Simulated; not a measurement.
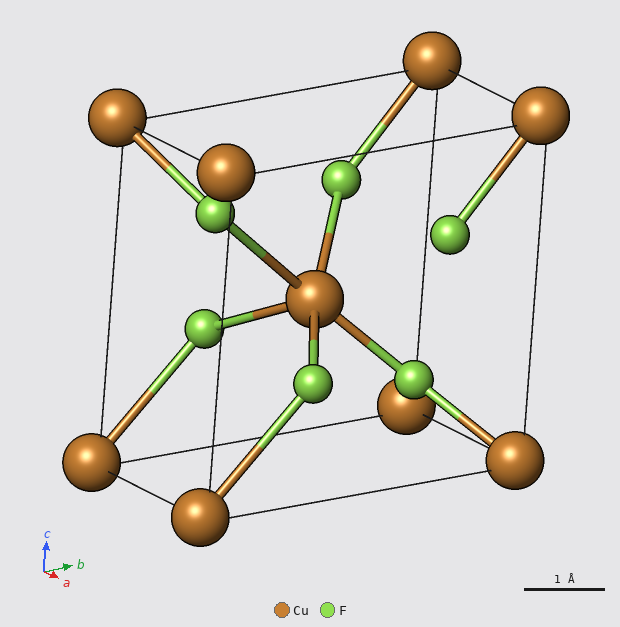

Structure drawing (ball-and-stick), viewed slightly off an axis. The wireframe shows the simulation cell.

```cif
data_structure
_symmetry_space_group_name_H-M 'P 1'
_symmetry_Int_Tables_number 1
_cell_length_a 3.4991
_cell_length_b 4.4225
_cell_length_c 4.6897
_cell_angle_alpha 86.572
_cell_angle_beta 79.818
_cell_angle_gamma 92.954
_cell_volume 71.16
loop_
_atom_site_label
_atom_site_type_symbol
_atom_site_fract_x
_atom_site_fract_y
_atom_site_fract_z
_atom_site_occupancy
Cu1 Cu 0.98359 0.98213 0.01288 1
Cu2 Cu 0.40720 0.50770 0.46727 1
F1 F 0.93637 0.33027 0.33557 1
F2 F 0.58634 0.78137 0.21701 1
F3 F 0.00204 0.71175 0.71523 1
F4 F 0.45606 0.14883 0.78328 1
```

Run with an electronic-structure code, DFT, PAW plane waves, PBE0 and these settings: a 420 eV plane-wave basis, a 3×2×2 k-point grid, Fermi-Dirac smearing of 0.013 eV, collinear spins.

Which sites are magnetic, and in what arrangement?

In the lowest state found: antiferromagnetic (within this cell). Site moments: 1 Cu +0.8 μB and 1 Cu −0.8 μB. The net spin moment of the whole cell is 0.0 μB.

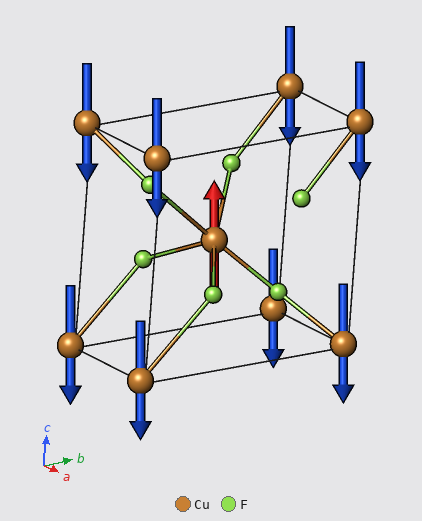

Arrows are the site magnetic moments above 0.25 μB (those induced on non-metal atoms are left out); longer means larger, and red and blue are up and down (without spin-orbit coupling the axis itself is arbitrary).

The model is a known structure type with the cell strained and the atoms shaken on purpose; its atoms and cell weren't optimised. It was run through an electronic-structure code as a DFT input.

At this level of theory the cell isn't at rest (compressed, at 10 GPa and force components up to 4.3 eV/Å), so its distances can differ from those at equilibrium, the more so the softer the solid, and its magnetic state may change on relaxation.

Timing: the run behind this (6 atoms in its input) took 65 s of wall time on 2 threads (processor not recorded). The program was a development build.
